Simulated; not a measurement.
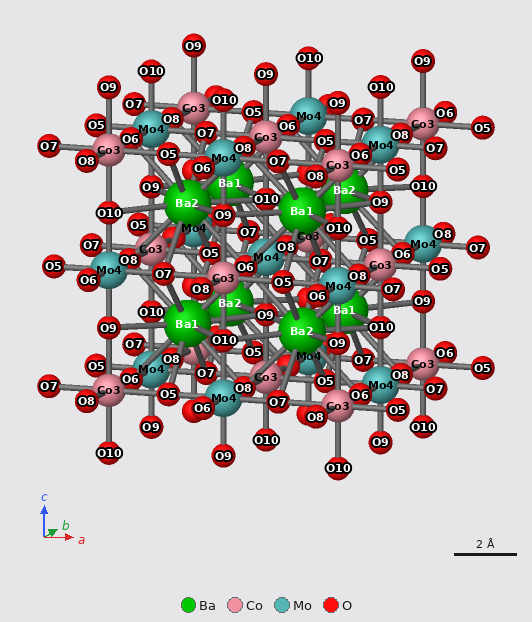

Fig. 1: The structure (ball-and-stick view of the cell 4 times as large as that of the calculation, set on its symmetry axes, seen slightly off an axis; bonded neighbours outside the cell are drawn too; atoms are numbered from 1 in the order of the input).

# Ba2CoMoO6: a changed input and its effect

System: Ba2CoMoO6 (Fm-3m, 10 atoms in the cell).
Method of run 1: DFT with PBE, PAW plane waves, no spin polarisation.

The structure is a generated one, with these elements put on the sites of a known structure type; it need not be a known phase. Text and figures count atoms from 1; the logs count them from 0 in places.

**Input, run 1**
```yaml
crystal:
  lattice:
    - [0.0, 3.993206, 3.993206]
    - [3.993206, 0.0, 3.993206]
    - [3.993206, 3.993206, 0.0]
  atoms:
    - { symbol: Ba, position: [0.25, 0.25, 0.25] }
    - { symbol: Ba, position: [0.75, 0.75, 0.75] }
    - { symbol: Co, position: [0.0, 0.0, 0.0] }
    - { symbol: Mo, position: [0.5, 0.5, 0.5] }
    - { symbol: O, position: [0.7395, 0.2605, 0.2605] }
    - { symbol: O, position: [0.2605, 0.7395, 0.2605] }
    - { symbol: O, position: [0.2605, 0.7395, 0.7395] }
    - { symbol: O, position: [0.7395, 0.2605, 0.7395] }
    - { symbol: O, position: [0.2605, 0.2605, 0.7395] }
    - { symbol: O, position: [0.7395, 0.7395, 0.2605] }
  symmetry: { tolerance: 0.0003 }
kpoints:
  mp_grid: { grid: [4, 4, 4], shift: [0, 0, 0] }
magnetization:
  spin_polarized: false
scf:
  occupations: { method: fermi_dirac }
hamiltonian:
  pseudopotentials: { kind: paw }
  xc: pbe
basis:
  ecutwfc: 420
output:
  forces: true
  stress: true
  eigenvalues: true
  write_density: true
  write_potential: true
  elf: true
  volumetric_format: npy
```

Command:
```bash
dft run input.yaml --threads 1 --pin off --max-ram 2560MiB --backend cpu --events-out ev --progress --plain --runs-dir out
```

Hardware: 1 thread of Arm Neoverse V2, 24 GiB of memory available, shared host.

**Output, shortened to warnings, some set-up lines, iterations and results (run 1)**
```
Basis set: ecut = 420 eV, 2445 PW (Γ), exchange–correlation on 80×80×80 points (8 copies of the dense FFT grid, shifted against one another)
Symmetry: 48 space group operations
k-points: 8 of 64
Initial density: superposition of atomic densities (neutral atoms: chi_scale 0, normalization atom), corrected by the library's trained network
[...]
SCF iter   1: F=—  HF=-25392.439881 eV  |F-HF|=—  |Δ(HF+E_count)|=         —  Δρ=1.73e-3  dr2=4.87e-3  ethr=1.77e-3  ⟨swp⟩=6.8  Hψ=1864  notcnv=0  defer=7
SCF iter   2: F=—  HF=-25392.441963 eV  |F-HF|=—  |Δ(HF+E_count)|=   2.08e-3  Δρ=9.22e-4  dr2=1.28e-3  ethr=5.60e-6  ⟨swp⟩=2.2  Hψ=852  notcnv=0  defer=9
SCF iter   3: F=—  HF=-25392.442134 eV  |F-HF|=—  |Δ(HF+E_count)|=   1.70e-4  Δρ=2.46e-4  dr2=9.46e-5  ethr=1.47e-6  ⟨swp⟩=2.0  Hψ=558  notcnv=0  defer=9
SCF iter   4: F=—  HF=-25392.442051 eV  |F-HF|=—  |Δ(HF+E_count)|=   8.26e-5  Δρ=8.59e-5  dr2=2.04e-5  ethr=1.09e-7  ⟨swp⟩=2.5  Hψ=764  notcnv=0  defer=9
SCF iter   5: F=—  HF=-25392.442046 eV  |F-HF|=—  |Δ(HF+E_count)|=   5.31e-6  Δρ=3.78e-5  dr2=1.79e-6  ethr=2.35e-8  ⟨swp⟩=2.0  Hψ=663  notcnv=0  defer=9
SCF iter   6: F=—  HF=-25392.442045 eV  |F-HF|=—  |Δ(HF+E_count)|=   4.75e-7  Δρ=2.10e-5  dr2=7.26e-7  ethr=2.05e-9  ⟨swp⟩=2.0  Hψ=774  notcnv=0  defer=9
SCF iter   7: F=-25392.442045 eV  HF=-25392.442045 eV  |F-HF|=5.63e-8  |Δ(HF+E_count)|=   4.76e-8  Δρ=6.11e-6  dr2=7.36e-8  ethr=1.15e-10  ⟨swp⟩=15.1  Hψ=3353  notcnv=0
SCF 1 converged in 7 iterations: F = -25392.442045 eV  dr2 = 7.36e-8
SCF converged after 7 iterations
Free energy (F): -25392.442045 eV
Harris-Foulkes:  -25392.442045 eV  (|F-HF|=5.63e-8)
Internal energy: -25392.306587 eV  (E = F + TS)
E sigma→0 (E₀):  -25392.374316 eV
Entropy (-TS):   -0.135458 eV (-13.546 meV/atom)
Fermi energy:    12.915711 eV
--- Per-component energies (eV) ---
  E_band       = -412.717032
  E_kinetic    = 2282.003646
  E_local      = -7562.094064  (includes V_loc(G=0)·N_el)
  E_nonlocal   = 1002.172203
  E_hartree    = 3027.118824
  E_xc         = -1124.082829
  E_vxc        = -1274.086481  (∫ρ·V_xc dr)
  E_paw        = -16114.773183  (= ΣΔE_a)
  E_vpaw       = -914.971540  (= ΣTr[D̂ρ^β])
  E_aug_tail   = 0.014669  (compensation charges beyond the density's cutoff)
  E_ewald      = -6902.665854
  E_smearing   = -0.135458  (= −TS)
  E_closure    = 0.000000  (closes the sum)
  Σ components = -25392.442045   (vs F -25392.442045, Δ=0.00e0)
--- Forces (eV/Å), atoms counted from 1 ---
  atom   1  Ba     0.00000000    -0.00000000    -0.00000000
  atom   2  Ba    -0.00000000     0.00000000     0.00000000
  atom   3  Co    -0.00000000     0.00000000     0.00000000
  atom   4  Mo     0.00000000     0.00000000     0.00000000
  atom   5  O     -1.15568144     0.00000000     0.00000000
  atom   6  O     -0.00000000    -1.15568144    -0.00000000
  atom   7  O      1.15568144    -0.00000000     0.00000000
  atom   8  O      0.00000000     1.15568144    -0.00000000
  atom   9  O     -0.00000000    -0.00000000    -1.15568144
  atom  10  O     -0.00000000    -0.00000000     1.15568144
  max |Σ_I F_I| component: 1.11e-15 eV/Å
--- Stress (GPa, compression-positive) ---
        5.179819       0.000000      -0.000000
       -0.000000       5.179819       0.000000
        0.000000       0.000000       5.179819
  P = ⅓ Tr σ = 5.1798 GPa (51.798 kbar)
```

For run 2 the input was changed thus:
```diff
-  symmetry: { tolerance: 0.0003 }
+  symmetry: { detect: false }
+  hubbard: { sites: [{ species: Co, l: d, u_eff: 4.0 }], double_counting: amf }
```

Predict how the results change.

The total energies belong to different models, so their difference says nothing on which is more stable or more accurate. The pressure goes from 5.18 to 6.08 GPa. The SCF takes 17 iterations against 7. The irreducible k-points go from 8 to 36. On the same kind of shared host run 2 took about 13 times as long. The two runs start from different initial densities, which also moves the count.

**Output, shortened to warnings, some set-up lines, iterations and results (run 2)**
```
Basis set: ecut = 420 eV, 2445 PW (Γ), exchange–correlation on 80×80×80 points (8 copies of the dense FFT grid, shifted against one another)
Symmetry: 1 space group operations
k-points: 36 of 64 (time reversal used)
Initial density: superposition of atomic densities (chi_scale 0.1, normalization cell, long waves of neutral atoms under a Hubbard term (reshape's long-wave potential 0.00 eV rms, cloud 2.81 Å wide))
[...]
SCF iter   1: F=—  HF=-25405.097654 eV  |F-HF|=—  |Δ(HF+E_count)|=         —  Δρ=2.38e-1  dr2=9.13e1  ethr=3.10e-3  ⟨swp⟩=7.0  Hψ=8905  notcnv=0  defer=69
SCF iter   2: F=—  HF=-25430.505690 eV  |F-HF|=—  |Δ(HF+E_count)|=    2.54e1  Δρ=6.84e-1  dr2=6.01e2  ethr=3.10e-3  ⟨swp⟩=8.7  Hψ=8218  notcnv=0  defer=140  recentre
SCF iter   3: F=—  HF=-25396.255414 eV  |F-HF|=—  |Δ(HF+E_count)|=    3.43e1  Δρ=1.02e-1  dr2=2.24e1  ethr=3.10e-3  ⟨swp⟩=7.4  Hψ=7026  notcnv=0  defer=3
SCF iter   4: F=—  HF=-25394.344708 eV  |F-HF|=—  |Δ(HF+E_count)|=    1.91e0  Δρ=5.82e-2  dr2=6.65e0  ethr=3.10e-3  ⟨swp⟩=4.4  Hψ=3684  notcnv=0  defer=96
SCF iter   5: F=—  HF=-25395.886017 eV  |F-HF|=—  |Δ(HF+E_count)|=    1.54e0  Δρ=1.21e-1  dr2=2.47e1  ethr=3.10e-3  ⟨swp⟩=6.8  Hψ=5635  notcnv=0  defer=62  recentre
[... 8 lines ...]
SCF iter  14: F=—  HF=-25393.953058 eV  |F-HF|=—  |Δ(HF+E_count)|=   1.11e-5  Δρ=5.38e-4  dr2=4.19e-4  ethr=1.58e-7  ⟨swp⟩=2.0  Hψ=3451  notcnv=0  defer=63
SCF iter  15: F=—  HF=-25393.953044 eV  |F-HF|=—  |Δ(HF+E_count)|=   1.38e-5  Δρ=1.12e-4  dr2=1.60e-5  ethr=1.58e-7  ⟨swp⟩=1.9  Hψ=1995  notcnv=0  defer=63
SCF iter  16: F=—  HF=-25393.953037 eV  |F-HF|=—  |Δ(HF+E_count)|=   7.04e-6  Δρ=9.80e-6  dr2=1.53e-7  ethr=1.84e-8  ⟨swp⟩=1.2  Hψ=1975  notcnv=0  defer=63
SCF iter  17: F=-25393.953037 eV  HF=-25393.953037 eV  |F-HF|=6.56e-8  |Δ(HF+E_count)|=   1.71e-8  Δρ=7.39e-6  dr2=7.94e-8  ethr=1.15e-10  ⟨swp⟩=20.1  Hψ=17488  notcnv=0
SCF 1 converged in 17 iterations: F = -25393.953037 eV  dr2 = 7.94e-8
  Residual-converged pass: ⟨swp⟩=1.0  Hψ=2089  notcnv=0  max |occ|·‖R‖ = 7.1e-9 eV (tolerance 1.0e-8 eV)  dr2=7.94e-8  dr2_onsite=1.02e-8  max |Δocc| = 9.1e-12
SCF converged after 17 iterations
Free energy (F): -25393.953037 eV
Harris-Foulkes:  -25393.953037 eV  (|F-HF|=6.56e-8)
Internal energy: -25393.766571 eV  (E = F + TS)
E sigma→0 (E₀):  -25393.859804 eV
Entropy (-TS):   -0.186466 eV (-18.647 meV/atom)
Fermi energy:    13.470051 eV
--- Per-component energies (eV) ---
  E_band       = -422.850866
  E_kinetic    = 2281.697168
  E_local      = -7552.539217  (includes V_loc(G=0)·N_el)
  E_nonlocal   = 1000.383461
  E_hartree    = 3018.657448
  E_xc         = -1124.266254
  E_vxc        = -1274.304083  (∫ρ·V_xc dr)
  E_hubbard    = -1.817317  (on-site DFT+U / exact-exchange correction)
  E_vhub       = -3.634711  (the Hubbard potential's part of the band-sum identity)
  E_paw        = -16113.230753  (= ΣΔE_a)
  E_vpaw       = -911.769920  (= ΣTr[D̂ρ^β])
  E_aug_tail   = 0.014747  (compensation charges beyond the density's cutoff)
  E_ewald      = -6902.665854
  E_smearing   = -0.186466  (= −TS)
  E_closure    = -0.000000  (closes the sum)
  Σ components = -25393.953037   (vs F -25393.953037, Δ=0.00e0)
DFT+U double counting: amf (around mean field; hamiltonian.hubbard.double_counting)
--- Forces (eV/Å), atoms counted from 1 ---
  atom   1  Ba    -0.00000087    -0.00000078     0.00000118
  atom   2  Ba    -0.00000070    -0.00000090     0.00000132
  atom   3  Co     0.00001266     0.00001297    -0.00001976
  atom   4  Mo     0.00003800     0.00003848    -0.00005937
  atom   5  O     -1.16780635    -0.00000480     0.00000752
  atom   6  O     -0.00000505    -1.16750592     0.00000797
  atom   7  O      1.16777227    -0.00000514     0.00000784
  atom   8  O     -0.00000476     1.16747146     0.00000739
  atom   9  O     -0.00000479    -0.00000524    -1.16744335
  atom  10  O     -0.00000503    -0.00000469     1.16749661
  max |Σ_I F_I| component: 7.35e-6 eV/Å
--- Stress (GPa, compression-positive) ---
        6.082993       0.000000       0.000000
       -0.000000       6.084339       0.000000
        0.000000       0.000000       6.084620
  P = ⅓ Tr σ = 6.0840 GPa (60.840 kbar)
Occupation matrices written to [file]
```

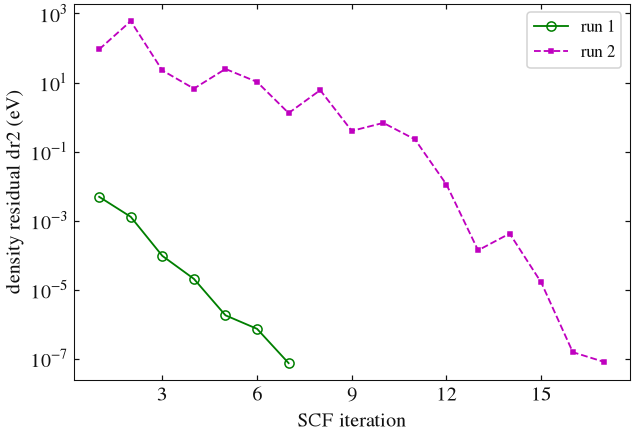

Fig. 2: Convergence of the two runs: density residual dr2 against the SCF iteration. Run 1 takes 7 iterations in all, and run 2 takes 17.

**The two runs side by side**

```tsv
quantity	run 1	run 2
outcome	converged	converged
free energy per atom (eV)	−2539.2442	−2539.3953
energy per atom, smearing taken to zero (eV)	−2539.2374	−2539.3860
pressure (GPa)	5.18	6.08
largest force (eV/Å)	1.156	1.168
SCF iterations	7	17
irreducible k-points	8	36
plane waves at Γ	2445	2445
wall time (shared host)	4.4 s	55 s
```

For both runs: The run has no spin polarisation, so a magnetic state may lie lower. For run 1: The cell is under a pressure of 5.2 GPa at this level, so it is not at its equilibrium volume. For run 2: The cell is under a pressure of 6.1 GPa at this level, so it is not at its equilibrium volume.
